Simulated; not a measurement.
# A defect in a wire: Al wire along [110], 4 atoms a period, Ni in place of one Al, part 2 of 4

Wanted: the relaxed defect and the transmission past it, beside the channels of the perfect wire.

DFT PBE, plane waves, PAW; relaxation of a wire's period (the session's first sound run).

So far. Step 2 (Relaxation of atoms and period): The cell's length comes to 2.578 Å with spin left out.

**3. Bands of the perfect wire**

This step: DFT PBE, plane waves, PAW; channels and complex bands of a perfect wire.

At the relaxed period the Bloch states of the perfect wire are found at each energy: those that move forward count the open channels, and those that decay describe how a disturbance dies away inside the wire itself. An energy step of 0.035 eV is under the 0.039 eV that the program asks for its thermal average at 300 K.

The input, input.yaml:

```yaml
crystal:
  lattice:
    - [10.84, 0.0, 0.0]
    - [0.0, 9.657, 0.0]
    - [0.0, 0.0, 2.5781267298]
  atoms:
    - { symbol: Al, position: [0.309573755, 0.499985057, 0.0] }
    - { symbol: Al, position: [0.690426245, 0.499985057, 0.0] }
    - { symbol: Al, position: [0.5, 0.354680823, 0.5] }
    - { symbol: Al, position: [0.5, 0.645289291, 0.5] }
kpoints:
  mp_grid: { grid: [1, 1, 32] }
scf:
  occupations: { method: fermi_dirac, width: 0.05 }
hamiltonian:
  xc: pbe
output:
  transmission:
    e_range: [-1.26, 1.26]
    de: 0.035
    kmesh: [1, 1]
    reduced_basis: true
    leads: [[0, 0]]
basis:
  ecutwfc: "350 eV"
```

The run is started by

```sh
dft run input.yaml --threads 4 --pin off --max-ram 16384MiB --backend cpu --events-out ev --progress --plain --runs-dir out
```

Numbers of over 12 decimals in the logs are rounded to 6 here.

The program printed:

```text
Warning: basis.ecutwfc = 350 eV is below the records' recommended 420 eV, and the density's cutoff is lower with it unless basis.ecutrho_ratio is high enough to keep the records' density cutoff: compare with a run at a higher cutoff
[...]
Crystal: 4 atoms, lattice volume = 269.883 Å³
Basis set: ecut = 350 eV, 3979 PW (Γ)
Bands: 10, of which v1, the nominal top of the filled ones, is band 6 counted from 1 (5 counted from 0)
Symmetry: 8 space group operations
[...]
k-points: 17 of 32
[...]
SCF iter   1: F=—  HF=-2147.235522 eV  |F-HF|=—  |Δ(HF+E_count)|=         —  Δρ=1.82e-3  dr2=1.46e-2  ethr=1.77e-3  ⟨swp⟩=8.2  Hψ=1516  notcnv=0
[...]
SCF iter   6: F=-2147.237990 eV  HF=-2147.237990 eV  |F-HF|=3.79e-10  |Δ(HF+E_count)|=   2.58e-7  Δρ=1.32e-6  dr2=5.64e-9  ethr=8.33e-10  ⟨swp⟩=5.2  Hψ=711  notcnv=0
SCF 1 converged in 6 iterations: F = -2147.237990 eV  dr2 = 5.64e-9
[...]
transmission: 3 of 18 steps passed
transmission: 6 of 18 steps passed
[...]
transmission: 18 of 18 steps passed
SCF converged after 6 iterations
Free energy (F): -2147.237990 eV
[...]
Internal energy: -2147.220745 eV  (E = F + TS)
E sigma→0 (E₀):  -2147.229368 eV
Entropy (-TS):   -0.017245 eV (-4.311 meV/atom)
Fermi energy:    -1.153289 eV
[...]
--- Band table (eV; the first three rows and the last of 17) ---
[...]
--- Transmission ---
  basis      : 765 plane waves across, 3 finite elements along
  points     : 1, standing for a mesh of 1 x 1
  filling    : by the input's occupations and mesh, since the crystals that have channels conduct as metals do. If one of these is a semiconductor, that mesh has misplaced its level
  energies   : 73 from -1.260000 to 1.260000 eV about the Fermi level, 0.035000 eV apart; the leads are filled to 0.000000 eV, and channels, transmission and decay are at 0.000000 eV
  crystal 0  : Al4, at the sites [0, 0], period 2.5781 Å: whole cells are its period
    offset         : up to 0.0000 Å between an atom of the period and one for which it stands
    filled         : 0.4 meV under the level at which it is neutral
    channels       : 6.000000e0 a spin
    conductance    : 3.9452e14 S/m² at 300 K; may be off by some 0.0 % by where its bands' edges are placed, 0.1 % from the distance to neutral
```

Run time: 32 s. Hardware: 4 threads of Arm Neoverse V1, shared host; peak memory 0.79 GiB.

In the SCF lines HF is the Harris–Foulkes energy and dr2 the Hartree energy of the density residual, in eV; the loop may stop once dr2 is under the threshold and the program's other checks hold. Hψ counts applications of the Hamiltonian.

Numbers from this step:

* energy at zero smearing: -2147.2294 eV
* channels at the energy nearest the Fermi level, one spin: 6
* conductance of the lead as this run defines it: 5.330 G₀
* band gap: 0 eV

Table of open channels of the lead, one spin by energy, zero at the Fermi level:

| energy (eV) | open channels of the lead, one spin |
| --- | --- |
| -1.190 | 2 |
| -1.015 | 2 |
| -0.805 | 3 |
| -0.595 | 4 |
| -0.385 | 4 |
| -0.210 | 6 |
| 0.000 | 6 |
| 0.210 | 4 |
| 0.385 | 5 |
| 0.595 | 5 |
| 0.805 | 8 |
| 1.015 | 8 |
| 1.190 | 8 |

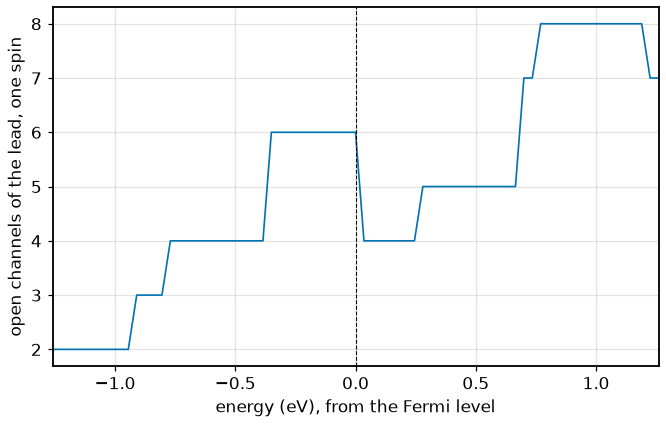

Open channels of the lead, one spin, plotted against energy.

The slowest values at each energy, most degenerate partners merged, listed up to 1.5 1/Å. The Im kz of the slowest decaying states by energy, zero at the Fermi level:

| energy (eV) | decay 1 (Å⁻¹) | decay 2 (Å⁻¹) | decay 3 (Å⁻¹) | decay 4 (Å⁻¹) |
| --- | --- | --- | --- | --- |
| -1.2600 | 0.0356 | 0.0748 | 0.0789 | 0.309 |
| -1.0150 | 0.0595 | 0.0753 | 0.0812 | 0.159 |
| -0.7350 | 0.0731 | 0.0916 | 0.651 | 0.928 |
| -0.4900 | 0.0475 | 0.0942 | 0.595 | 0.891 |
| -0.2450 | 0.0878 | 0.534 | 0.852 | 0.859 |
| 0.0000 | 0.0704 | 0.464 | 0.812 | 0.820 |
| 0.2450 | 0.0267 | 0.0450 | 0.382 | 0.769 |
| 0.4900 | 0.0412 | 0.276 | 0.724 | 0.735 |
| 0.7350 | 0.0819 | 0.676 | 0.689 | 0.707 |
| 1.0150 | 0.616 | 0.632 | 0.651 | 0.840 |
| 1.2600 | 0.0212 | 0.558 | 0.577 | 0.598 |

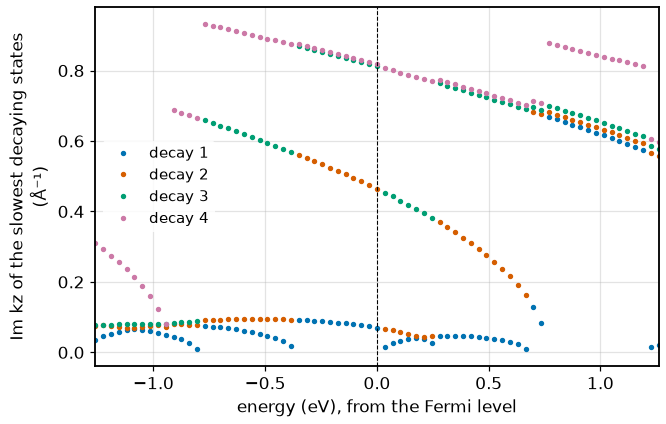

Im kz of the slowest decaying states, plotted against energy.

By hand: the program gives 3.9452 × 10^14 S/m² over the cell's cross-section of 104.68 Å² = 1.047 × 10^-18 m², so one cell conducts 4.130 × 10^-4 S. Divided by G0 = 2e²/h = 7.748 × 10^-5 S this is 5.33 G0, a resistance of 2.42 kΩ.

At the computed energy nearest the Fermi level there are 6 channels a spin, and the thermal average gives 5.33 G₀.

**4. Relaxing the junction**

This step: DFT PBE, plane waves, PAW; relaxation of a junction in a wire, ends held.

System of this step: Al wire along [110], 4 atoms a period, Ni in place of one Al. The cell holds 36 atoms: 35 Al and 1 Ni. Cell: a = 10.840 Å, b = 9.657 Å, c = 23.203 Å, α = 90.0°, β = 90.0°, γ = 90.0°. Regions: held atoms, 24 atoms (24 Al); free atoms, 12 atoms (11 Al and 1 Ni). Vacuum lies along a and b. The structure's axis is c.

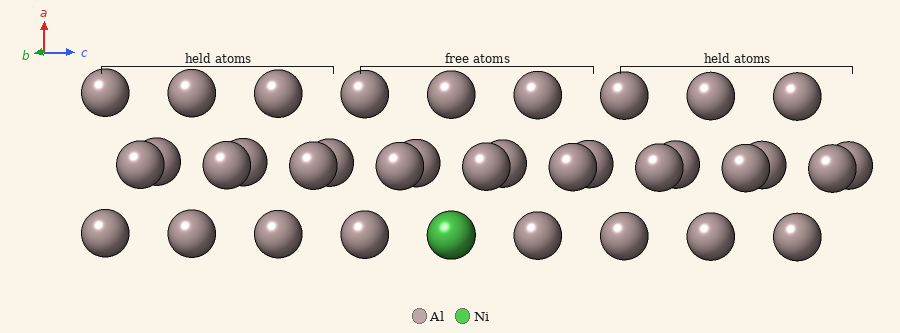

The cell of this step (aluminium light grey, nickel green).

12 atoms at the defect are free to relax, while 24 stay where the perfect wire has them, so that the ends still repeat as a lead. The cutoff is set under the files' recommended one to save time.

The input, input.yaml:

```yaml
crystal:
  lattice:
    - [10.84, 0.0, 0.0]
    - [0.0, 9.657, 0.0]
    - [0.0, 0.0, 23.2031405679]
  atoms:
    - { symbol: Al, position: [0.309573755, 0.499985057, 0.0] }
    - { symbol: Al, position: [0.690426245, 0.499985057, 0.0] }
    - { symbol: Al, position: [0.5, 0.354680823, 0.055555556] }
    - { symbol: Al, position: [0.5, 0.645289291, 0.055555556] }
    - { symbol: Al, position: [0.309573755, 0.499985057, 0.111111111] }
    - { symbol: Al, position: [0.690426245, 0.499985057, 0.111111111] }
    - { symbol: Al, position: [0.5, 0.354680823, 0.166666667] }
    - { symbol: Al, position: [0.5, 0.645289291, 0.166666667] }
    - { symbol: Al, position: [0.309573755, 0.499985057, 0.222222222] }
    - { symbol: Al, position: [0.690426245, 0.499985057, 0.222222222] }
    - { symbol: Al, position: [0.5, 0.354680823, 0.277777778] }
    - { symbol: Al, position: [0.5, 0.645289291, 0.277777778] }
    - { symbol: Al, position: [0.309573755, 0.499985057, 0.333333333] }
    - { symbol: Al, position: [0.690426245, 0.499985057, 0.333333333] }
    - { symbol: Al, position: [0.5, 0.354680823, 0.388888889] }
    - { symbol: Al, position: [0.5, 0.645289291, 0.388888889] }
    - { symbol: Ni, position: [0.309573755, 0.499985057, 0.444444444], spin: 1.0 }
    - { symbol: Al, position: [0.690426245, 0.499985057, 0.444444444] }
    - { symbol: Al, position: [0.5, 0.354680823, 0.5] }
    - { symbol: Al, position: [0.5, 0.645289291, 0.5] }
    - { symbol: Al, position: [0.309573755, 0.499985057, 0.555555556] }
    - { symbol: Al, position: [0.690426245, 0.499985057, 0.555555556] }
    - { symbol: Al, position: [0.5, 0.354680823, 0.611111111] }
    - { symbol: Al, position: [0.5, 0.645289291, 0.611111111] }
    - { symbol: Al, position: [0.309573755, 0.499985057, 0.666666667] }
    - { symbol: Al, position: [0.690426245, 0.499985057, 0.666666667] }
    - { symbol: Al, position: [0.5, 0.354680823, 0.722222222] }
    - { symbol: Al, position: [0.5, 0.645289291, 0.722222222] }
    - { symbol: Al, position: [0.309573755, 0.499985057, 0.777777778] }
    - { symbol: Al, position: [0.690426245, 0.499985057, 0.777777778] }
    - { symbol: Al, position: [0.5, 0.354680823, 0.833333333] }
    - { symbol: Al, position: [0.5, 0.645289291, 0.833333333] }
    - { symbol: Al, position: [0.309573755, 0.499985057, 0.888888889] }
    - { symbol: Al, position: [0.690426245, 0.499985057, 0.888888889] }
    - { symbol: Al, position: [0.5, 0.354680823, 0.944444444] }
    - { symbol: Al, position: [0.5, 0.645289291, 0.944444444] }
magnetization:
  spin_polarized: true
kpoints:
  mp_grid: { grid: [1, 1, 2] }
scf:
  occupations: { method: fermi_dirac, width: 0.1 }
hamiltonian:
  xc: pbe
relax:
  constraints:
    - { sites: [0, 1, 2, 3, 4, 5, 6, 7, 8, 9, 10, 11, 24, 25, 26, 27, 28, 29, 30, 31, 32, 33, 34, 35] }
  f_tol: 0.06
  max_steps: 35
basis:
  ecutwfc: "350 eV"
```

The program printed:

```text
[...]
Warning: crystal.symmetry: narrowed to the stabiliser of the relax constraints — unitary ops 4 → 2; lowered at sites 10, 11, 22, 23 (the operations that carried what is held of a site onto what its image site leaves free; the constrained walk keeps no symmetry that its constraints do not admit)
[...]
Crystal: 36 atoms, lattice volume = 2428.948 Å³
Basis set: ecut = 350 eV, 36151 PW (Γ), exchange–correlation on 144×120×288 points (8 copies of the dense FFT grid, shifted against one another)
Bands: 98, of which v1, the nominal top of the filled ones, is band 62 counted from 1 (61 counted from 0)
Symmetry: 2 space group operations
k-points: 2
[...]
Starting moments: Σ|m| = 1 μB on 1 of 36 sites
[...]
SCF iter   1: F=—  HF=-24635.936252 eV  |F-HF|=—  |Δ(HF+E_count)|=         —  Δρ=1.17e-2 (↑1.02e-2 ↓1.17e-2)  dr2=4.47e1  dr2_m=7.75e-2  M=0.840 μB ∫|m|=1.076 μB  β_m=0.30  ethr=3.10e-3  ⟨swp⟩=7.0  Hψ=2199  notcnv=0
[...]
spin=Collinear: LDOS preconditioning applied to the charge; magnetization (m = ρ↑ − ρ↓) channel mixes plain (no charge-response kernel on spin).
SCF iter   2: F=—  HF=-24629.356957 eV  |F-HF|=—  |Δ(HF+E_count)|=    6.58e0  Δρ=7.11e-3 (↑5.98e-3 ↓7.11e-3)  dr2=1.39e1  dr2_m=5.57e-2  M=0.787 μB ∫|m|=1.053 μB  β_m=0.47  ethr=3.10e-3  ⟨swp⟩=3.0  Hψ=854  notcnv=0  defer=16
[...]
SCF iter  11: F=-24627.573459 eV  HF=-24627.573459 eV  |F-HF|=5.58e-8  |Δ(HF+E_count)|=   1.11e-6  Δρ=1.75e-6 (↑1.75e-6 ↓1.62e-6)  dr2=3.23e-7  dr2_m=2.20e-8  M=0.002 μB ∫|m|=0.002 μB  ethr=4.80e-9  ⟨swp⟩=1.0  Hψ=923  notcnv=0
WARN: the starting moments were not kept: the SCF closed with an absolute magnetisation of 2.4e-3 μB, where they sum to 1 μB in size (1 site). That is at most 0.1 of that sum. Measured as dr2_m measures the in/out step, that magnetisation stands 8.0e-8 eV from none, at or under the dr2_threshold of 9.0e-5 eV: it is no larger than a step whose dr2_m would equal this threshold. The system may hold no moment; this SCF s [...]
SCF 1 converged in 11 iterations: F = -24627.573459 eV  dr2 = 3.23e-7
[...]
relax step   1: F+E_penalty+E_count = -24627.57345895 eV  Δ(F+E_penalty+E_count) = +0.000e0 eV  max|allowed force component| = 2.044e0 eV/Å  Δτ_max = 0.0000 Å  (11 SCF iters, dr2 threshold 9.00e-5 eV, accepted)
[...]
Starting moments: Σ|m| = 1 μB on 1 of 36 sites; this step starts from the density that it was given
[...]
SCF iter   8: F=-24628.048195 eV  HF=-24628.048195 eV  |F-HF|=1.35e-7  |Δ(HF+E_count)|=   6.84e-7  Δρ=2.61e-6 (↑1.42e-6 ↓2.61e-6)  dr2=3.36e-7  dr2_m=3.15e-8  M=-0.001 μB ∫|m|=0.002 μB  ethr=3.80e-9  ⟨swp⟩=1.0  Hψ=945  notcnv=0
the starting moments were not kept: the SCF closed with an absolute magnetisation of 1.9e-3 μB, where they sum to 1 μB in size (1 site). That is at most 0.1 of that sum. Measured as dr2_m measures the in/out step, that magnetisation stands 3.7e-8 eV from none, at or under the dr2_threshold of 1.0e-4 eV: it is no larger than a step whose dr2_m would equal this threshold.
SCF 2 converged in 8 iterations: F = -24628.048195 eV  dr2 = 3.36e-7
relax step   2: F+E_penalty+E_count = -24628.04819525 eV  Δ(F+E_penalty+E_count) = -4.747e-1 eV  max|allowed force component| = 1.622e0 eV/Å  Δτ_max = 0.1984 Å  (8 SCF iters, dr2 threshold 1.00e-4 eV, accepted)
SCF iter   1: F=—  HF=-24628.086327 eV  |F-HF|=—  |Δ(HF+E_count)|=         —  Δρ=5.65e-3 (↑4.65e-3 ↓5.65e-3)  dr2=2.79e-1  dr2_m=5.50e-1  M=-0.032 μB ∫|m|=0.073 μB  β_m=0.30  ethr=2.24e-3  ⟨swp⟩=4.0  Hψ=1135  notcnv=0
[...]
SCF iter   8: F=-24628.329684 eV  HF=-24628.329684 eV  |F-HF|=1.80e-7  |Δ(HF+E_count)|=   1.12e-6  Δρ=1.28e-6 (↑1.28e-6 ↓1.17e-6)  dr2=5.27e-8  dr2_m=2.50e-8  M=-0.001 μB ∫|m|=0.002 μB  ethr=7.19e-10  ⟨swp⟩=1.0  Hψ=1134  notcnv=0
[...]
SCF 3 converged in 8 iterations: F = -24628.329684 eV  dr2 = 5.27e-8
relax step   3: F+E_penalty+E_count = -24628.32968389 eV  Δ(F+E_penalty+E_count) = -2.815e-1 eV  max|allowed force component| = 8.092e-1 eV/Å  Δτ_max = 0.1950 Å  (8 SCF iters, dr2 threshold 1.00e-4 eV, accepted)
[...]
relax step   4: F+E_penalty+E_count = -24628.45679854 eV  Δ(F+E_penalty+E_count) = -1.271e-1 eV  max|allowed force component| = 2.152e-1 eV/Å  Δτ_max = 0.1948 Å  (8 SCF iters, dr2 threshold 1.00e-4 eV, accepted)
[...]
relax step   5: F+E_penalty+E_count = -24628.50902193 eV  Δ(F+E_penalty+E_count) = -5.222e-2 eV  max|allowed force component| = 1.146e-1 eV/Å  Δτ_max = 0.2000 Å  (11 SCF iters, accepted)
[...]
relax step   6: F+E_penalty+E_count = -24628.52178806 eV  Δ(F+E_penalty+E_count) = -1.277e-2 eV  max|allowed force component| = 5.757e-2 eV/Å  Δτ_max = 0.1864 Å  (12 SCF iters, accepted)
[...]
relax step   7: F+E_penalty+E_count = -24628.52734591 eV  Δ(F+E_penalty+E_count) = -5.558e-3 eV  max|allowed force component| = 2.710e-2 eV/Å  Δτ_max = 0.0609 Å  (8 SCF iters, accepted)
SCF iter   1: F=—  HF=-24628.529359 eV  |F-HF|=—  |Δ(HF+E_count)|=         —  Δρ=3.65e-4 (↑3.19e-4 ↓3.65e-4)  dr2=1.27e-2  dr2_m=1.83e-3  M=-0.001 μB ∫|m|=0.003 μB  β_m=0.65  ethr=1.33e-4  ⟨swp⟩=3.0  Hψ=890  notcnv=0
[...]
SCF iter   8: F=-24628.529041 eV  HF=-24628.529041 eV  |F-HF|=4.77e-10  |Δ(HF+E_count)|=   2.71e-8  Δρ=1.62e-7 (↑1.60e-7 ↓1.62e-7)  dr2=4.50e-9  dr2_m=3.58e-11  M=0.000 μB ∫|m|=0.000 μB  ethr=2.93e-11  ⟨swp⟩=1.8  Hψ=1313  notcnv=0
[...]
SCF 8 converged in 8 iterations: F = -24628.529041 eV  dr2 = 4.50e-9
relax step   8: F+E_penalty+E_count = -24628.52904067 eV  Δ(F+E_penalty+E_count) = -1.695e-3 eV  max|allowed force component| = 8.651e-3 eV/Å  Δτ_max = 0.0649 Å  (8 SCF iters, accepted)
SCF converged after 8 iterations
Magnetization: 0.0000 μB (61.5000 up, 61.5000 down)
Absolute magnetization: 0.0000 μB (∫|ρ↑−ρ↓|, with the PAW one-centre terms)
[...]
Per-site moments (μB) at R_I (Å): [(4.6469036027705074e-8, 1.063477), (-3.9983144701680144e-7, 1.063477), (1.379229746777699e-8, 1.063477), (1.379229750241576e-8, 1.063477), (-2.7071751385614683e-8, 1.063477), (-4.533354956795036e-7, 1.063477), (-1.8571890455061924e-7, 1.063477), (-1.8571890452372195e-7, 1.063477), (-1.8999769910231988e-7, 1.063477), (-5.775134355983636e-9, 1.056979), (4.9831482514789005e-8, 1.063477 [...]
Free energy (F): -24628.529041 eV
[...]
Internal energy: -24627.904266 eV  (E = F + TS)
E sigma→0 (E₀):  -24628.216653 eV
Entropy (-TS):   -0.624775 eV (-17.355 meV/atom)
Fermi energy:    -1.058705 eV
[...]
--- Forces (eV/Å), atoms counted from 1 ---
  atom   1  Al    -0.02039114     0.00000000    -0.06145964
  atom   2  Al     0.10745979     0.00000000    -0.02788778
  atom   3  Al    -0.01985057    -0.03579906    -0.01361558
  atom   4  Al    -0.01985057     0.03579906    -0.01361558
  atom   5  Al    -0.05521755     0.00000000     0.08725495
  atom   6  Al     0.02549833     0.00000000     0.10771463
  atom   7  Al    -0.02991010    -0.00414877     0.06400518
  atom   8  Al    -0.02991010     0.00414877     0.06400518
  atom   9  Al    -0.12985815     0.00000000     0.55197122
  atom  10  Al     0.06297016     0.00000000    -0.14509225
  atom  11  Al     0.06219564    -0.08602442    -0.16906922
  atom  12  Al     0.06219564     0.08602442    -0.16906922
  atom  13  Al    -0.00294534     0.00000000    -0.00765166
  atom  14  Al    -0.00153788     0.00000000    -0.00169365
  atom  15  Al     0.00384310    -0.00268970    -0.00442678
  atom  16  Al     0.00384310     0.00268970    -0.00442678
  atom  17  Ni    -0.00256366     0.00000000     0.00064089
  atom  18  Al    -0.00221651     0.00000000     0.00008056
  atom  19  Al     0.00685768    -0.00149159     0.00532106
  atom  20  Al     0.00685768     0.00149159     0.00532106
  atom  21  Al    -0.00297661     0.00000000     0.00865133
  atom  22  Al     0.00042084     0.00000000     0.00097420
  atom  23  Al     0.00103802     0.00359423     0.00265850
  atom  24  Al     0.00103802    -0.00359423     0.00265850
  atom  25  Al    -0.06581793     0.00000000    -0.53838721
  atom  26  Al     0.14434874     0.00000000     0.20442668
  atom  27  Al    -0.03396093    -0.00232553     0.05617190
  atom  28  Al    -0.03396093     0.00232553     0.05617190
  atom  29  Al    -0.06758287     0.00000000    -0.06533744
  atom  30  Al     0.02347670     0.00000000    -0.09835299
  atom  31  Al    -0.02235257    -0.03024791     0.01023172
  atom  32  Al    -0.02235257     0.03024791     0.01023172
  atom  33  Al    -0.03036547     0.00000000     0.05058789
  atom  34  Al     0.10273624     0.00000000     0.02162380
  atom  35  Al    -0.01055939    -0.01084896     0.00469125
  atom  36  Al    -0.01055939     0.01084896     0.00469125
  max |Σ_I F_I| component: 3.94e-5 eV/Å
--- Relaxed structure (8 steps of the walk, 8 accepted, 0 SCFs on fresh bases) ---
  F+E_penalty+E_count = -24628.52904067 eV   max|allowed force component| = 8.651e-3 eV/Å
  atoms:
    - { symbol: Al, position: [0.309573755, 0.499985, -5.555553914281406e-11] }
    - { symbol: Al, position: [0.690426245, 0.499985, -5.555553914281406e-11] }
    - { symbol: Al, position: [0.5, 0.354681, 0.055556] }
    - { symbol: Al, position: [0.5, 0.645289, 0.055556] }
    - { symbol: Al, position: [0.309573755, 0.499985, 0.111111] }
    - { symbol: Al, position: [0.690426245, 0.499985, 0.111111] }
    - { symbol: Al, position: [0.5, 0.354681, 0.166667] }
    - { symbol: Al, position: [0.5, 0.645289, 0.166667] }
    - { symbol: Al, position: [0.309573755, 0.499985, 0.222222] }
    - { symbol: Al, position: [0.690426245, 0.499985, 0.222222] }
    - { symbol: Al, position: [0.5, 0.354681, 0.277778] }
    - { symbol: Al, position: [0.5, 0.645289, 0.277778] }
    - { symbol: Al, position: [0.328940, 0.499985, 0.342101] }
    - { symbol: Al, position: [0.691036, 0.499985, 0.332654] }
    - { symbol: Al, position: [0.515582, 0.337633, 0.388813] }
    - { symbol: Al, position: [0.515582, 0.662337, 0.388813] }
    - { symbol: Ni, position: [0.398797, 0.499985, 0.445144] }
    - { symbol: Al, position: [0.693002, 0.499985, 0.444540] }
    - { symbol: Al, position: [0.517249, 0.337815, 0.501006] }
    - { symbol: Al, position: [0.517249, 0.662155, 0.501006] }
    - { symbol: Al, position: [0.332095, 0.499985, 0.548305] }
    - { symbol: Al, position: [0.693864, 0.499985, 0.556311] }
    - { symbol: Al, position: [0.503779, 0.352752, 0.612363] }
    - { symbol: Al, position: [0.503779, 0.647218, 0.612363] }
    - { symbol: Al, position: [0.309573755, 0.499985, 0.666667] }
    - { symbol: Al, position: [0.690426245, 0.499985, 0.666667] }
    - { symbol: Al, position: [0.5, 0.354681, 0.722222] }
    - { symbol: Al, position: [0.5, 0.645289, 0.722222] }
    - { symbol: Al, position: [0.309573755, 0.499985, 0.777778] }
    - { symbol: Al, position: [0.690426245, 0.499985, 0.777778] }
    - { symbol: Al, position: [0.5, 0.354681, 0.833333] }
    - { symbol: Al, position: [0.5, 0.645289, 0.833333] }
    - { symbol: Al, position: [0.309573755, 0.499985, 0.888889] }
    - { symbol: Al, position: [0.690426245, 0.499985, 0.888889] }
    - { symbol: Al, position: [0.5, 0.354681, 0.944444] }
    - { symbol: Al, position: [0.5, 0.645289, 0.944444] }
```

Wall time 2.8 min (4 threads); peak memory 3.6 GiB; 11 min of CPU time.

[end of part 2 of 4]

[Logs are printed without paths, hosts, clocks, repeated set-up lines and the standing remarks that a program may print on its own settings, such as how far it seeks lower states.]

[Hosts, paths, dates, database ids (printed as entryN), source tags and the programs' standing remarks are cut or masked in the printed files.]
